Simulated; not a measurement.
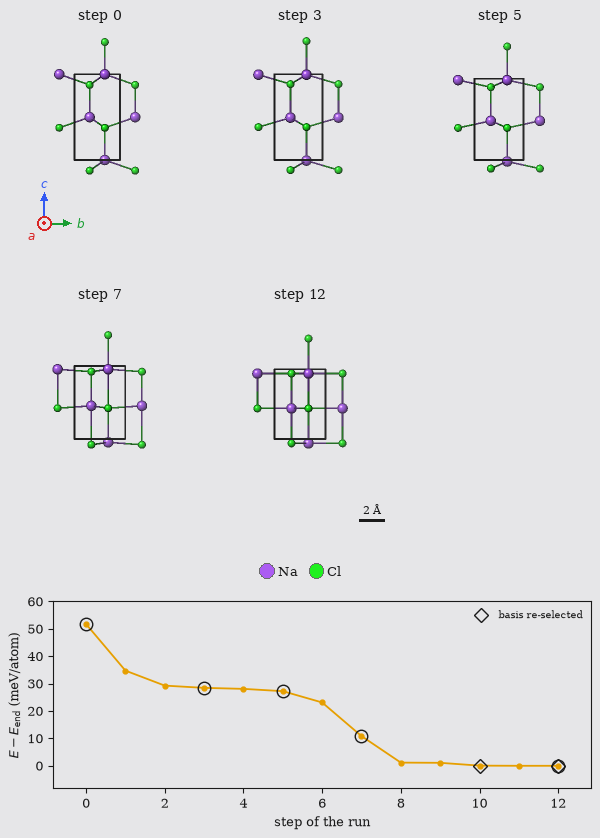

Frames of a relaxation of a crystal of NaCl (a generated structure, set up in P6_3mc), marked on the history of the run. Style: ball-and-stick. Shown: the cell of the calculation, along the a axis.

Case: cell and atoms relaxed from a first guess.

Level of theory: DFT, PBE, PAW with the program's default frozen-core files, scalar-relativistic.

The input:
```yaml
crystal:
  lattice:
    - [4.263523569, 0.0, 0.0]
    - [-2.1317617845, 3.6923197204, 0.0]
    - [0.0, 0.0, 6.9495434174]
  atoms:
    - { symbol: Na, position: [0.3333333333, 0.6666666667, 0.0] }
    - { symbol: Na, position: [0.6666666667, 0.3333333333, 0.5] }
    - { symbol: Cl, position: [0.3333333333, 0.6666666667, 0.376] }
    - { symbol: Cl, position: [0.6666666667, 0.3333333333, 0.876] }
kpoints:
  mp_grid: { grid: [10, 10, 6] }
scf:
  occupations: { method: fermi_dirac, width: 0.03 }
hamiltonian:
  xc: pbe
  pseudopotentials: { kind: paw }
output:
  forces: true
  stress: true
relax:
  f_tol: 0.005
  max_steps: 80
  cell: {}
```

Run as
```bash
dft run input.yaml --threads 1 --pin off --max-ram 3072MiB --backend cpu --events-out ev --progress --plain --runs-dir out
```

> What happens along the run?

The energy falls by 51.7 meV per atom in 10 accepted moves (12 points after the start). Largest force component: 0.016 eV/Å at the start, under 0.0001 eV/Å at the end. The pressure goes from 2.39 to 0.01 GPa. The SCF was repeated twice at an unchanged geometry on a basis and grid sized afresh for the cell, which shifted the energy by 1.0 meV per atom at most. The largest moves relative to the cell, 0.35 Å, are those of Na1, Na2, Cl3 and Cl4. Na2 goes along −c. By element the largest moves are Na 0.35 Å, Cl 0.35 Å. The volume changes by +2.3 %, with a = b 4.264 → 4.779 Å (+12.1 %), c 6.950 → 5.658 Å (−18.6 %). Near-neighbour distances that change, for instance: Na1–Cl3 4.337 → 2.829 Å, Na1–Cl3 (another image) 2.613 → 2.829 Å, Na1–Cl4 2.608 → 2.759 Å. New bonds form: Na1–Cl3 (4.34 → 2.83 Å), Na2–Cl4 (4.34 → 2.83 Å). Bond angles that change, for instance: Na1–Cl3–Na2 109.3° → 90.0°, Cl3–Na1–Cl4 109.3° → 90.0°, Na2–Cl3–Na2 109.6° → 120.0°. The space group (tolerance 0.01 Å) goes from P6_3mc (No. 186) to P6_3/mmc (No. 194). From step 0 to 3: Na and Cl atoms move most (0.05 Å), volume +11.4 %, energy −23.3 meV per atom. From step 3 to 5: Na and Cl atoms move most (0.08 Å), volume −1.1 %, energy −1.2 meV per atom. From step 5 to 7: Na and Cl atoms move most (0.16 Å), volume −4.6 %, energy −16.4 meV per atom. From step 7 to 12: Na and Cl atoms move most (0.09 Å), volume −2.7 %, energy −10.8 meV per atom.

```tsv
step	E − E(0), meV/atom	largest force component, eV/Å	pressure, GPa	volume, Å³/atom	note
0	0.00	0.0157	2.39	27.350	
1	-16.99	0.0173	1.04	28.928	
2	-22.47	0.0097	0.13	30.302	
3	-23.29	0.0037	-0.01	30.463	
4	-23.65	0.0072	-0.07	30.425	
5	-24.50	0.0226	-0.12	30.137	
6	-28.62	0.0703	-0.25	29.606	
7	-40.90	0.1020	-0.31	28.744	
8	-50.59	0.0098	-0.05	27.927	
9	-50.66	0.0005	-0.01	27.872	
10	-51.69	0.0005	0.08	27.872	same geometry, new basis
11	-51.75	0.0000	0.01	27.979	
12	-51.75	0.0000	0.01	27.979	same geometry, new basis
```

The run behind this (4 atoms in its input) took 1.7 min (wall time) on one thread (processor not recorded). The program was a development build.
